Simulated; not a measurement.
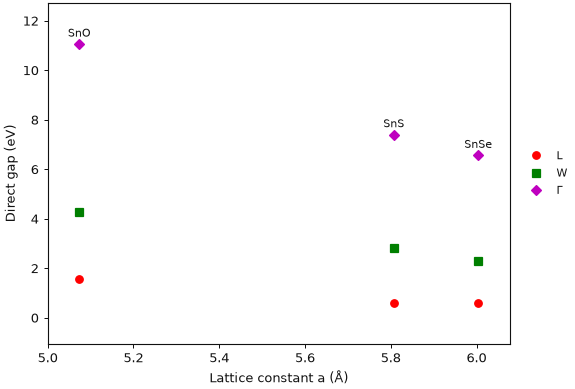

Direct gap at each named k point, for three rocksalt crystals against the lattice constant, each in a cell relaxed with r2SCAN. All by the program with PBE, without spin-orbit coupling, no moments; potentials: built-in PAW set.

Question: How does the value at Γ change from O to Se?

Answer: SnO 11.06, SnS 7.40 and SnSe 6.56 eV: it falls at each step to the heavier element.

| compound | a (Å) | k mesh | L (eV) | W (eV) | Γ (eV) | smallest gap found (eV) |
| --- | --- | --- | --- | --- | --- | --- |
| SnO | 5.074 | 8×8×8 | 1.56 | 4.27 | 11.06 | 0.12 |
| SnS | 5.807 | 8×8×8 | 0.61 | 2.83 | 7.40 | 0.18 |
| SnSe | 6.004 | 8×8×8 | 0.62 | 2.31 | 6.56 | 0.13 |

LDA, GGA and most meta-GGA functionals understate gaps. Spin-orbit coupling is left out, which matters for Sn and Se. The usual form of SnO is litharge (tetragonal). The usual form of SnS is layered orthorhombic. The usual form of SnSe is layered orthorhombic. In SnO, SnS and SnSe the smallest gap is indirect or lies off these points.

Time and hardware: 3 timed runs behind this (PBE band structure; inputs of 2 atoms) took 1.1 to 2.8 s of wall time each, on 2 threads of various Arm Neoverse and Intel Xeon processors. The hosts were shared with other jobs. The program was a development build.
